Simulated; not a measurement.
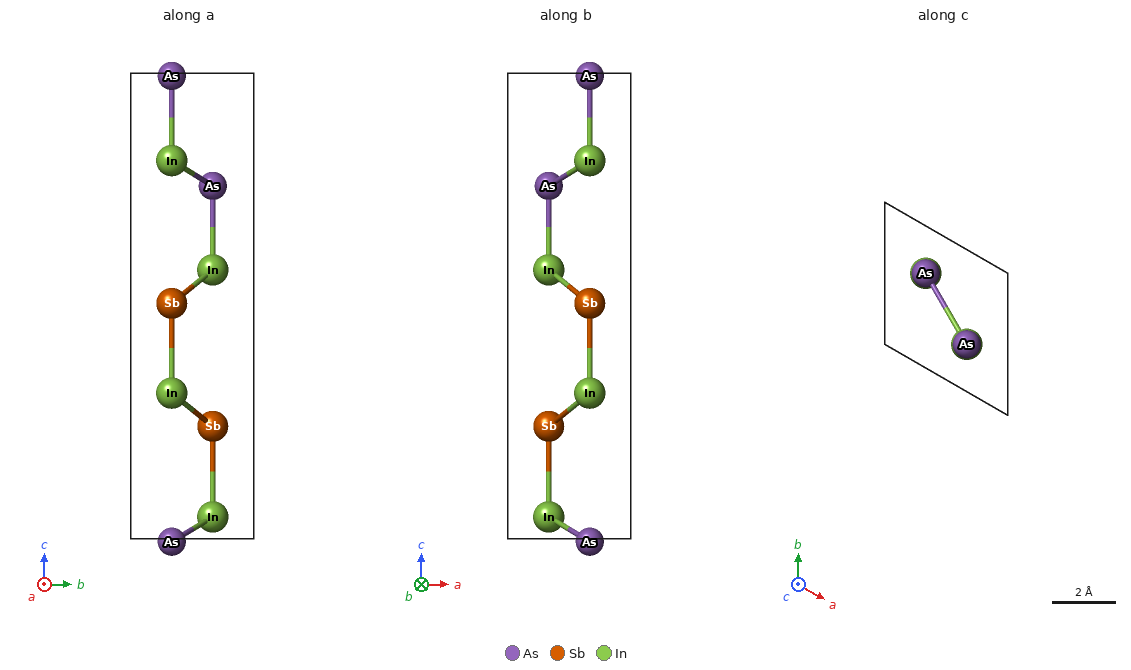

Figure: ball-and-stick view along the a axis, along the b axis and along the c axis. The conventional unit cell is outlined; an atom on or near a face, edge or corner is repeated at each equivalent position.

Lattice parameters: a = 4.5317 Å, b = 4.5317 Å, c = 14.8584 Å, α = 90.000°, β = 90.000°, γ = 120.000°.

Q: Record the structure as a CIF in P1 with every atom of the cell, with free fractional coordinates to two decimals.

A:
```cif
data_structure
_symmetry_space_group_name_H-M 'P 1'
_symmetry_Int_Tables_number 1
_cell_length_a 4.5317
_cell_length_b 4.5317
_cell_length_c 14.8584
_cell_angle_alpha 90.000
_cell_angle_beta 90.000
_cell_angle_gamma 120.000
_cell_volume 264.26
loop_
_atom_site_label
_atom_site_type_symbol
_atom_site_fract_x
_atom_site_fract_y
_atom_site_fract_z
_atom_site_occupancy
As1 As 0.6667 0.3333 0.99 1
Sb1 Sb 0.6667 0.3333 0.51 1
As2 As 0.3333 0.6667 0.76 1
Sb2 Sb 0.3333 0.6667 0.24 1
In1 In 0.6667 0.3333 0.81 1
In2 In 0.6667 0.3333 0.31 1
In3 In 0.3333 0.6667 0.58 1
In4 In 0.3333 0.6667 0.05 1
```

Provenance: a structure type filled with these elements by a generator (whether the compound takes this form wasn't checked). The picture shows the end point of a geometry optimisation with the program, DFT, PBE, plane waves, PAW.

The PBE relaxation behind this (8 atoms in its input) needed 30 s (wall time) on 4 threads of Arm Neoverse V2, with a peak memory of 0.8 GiB. The command was `dft run input.yaml --threads 4 --pin off --max-ram 6451MiB --backend cpu --events-out ev --progress --plain --runs-dir out`. The host was shared, so the time is rough. The program was a development build.
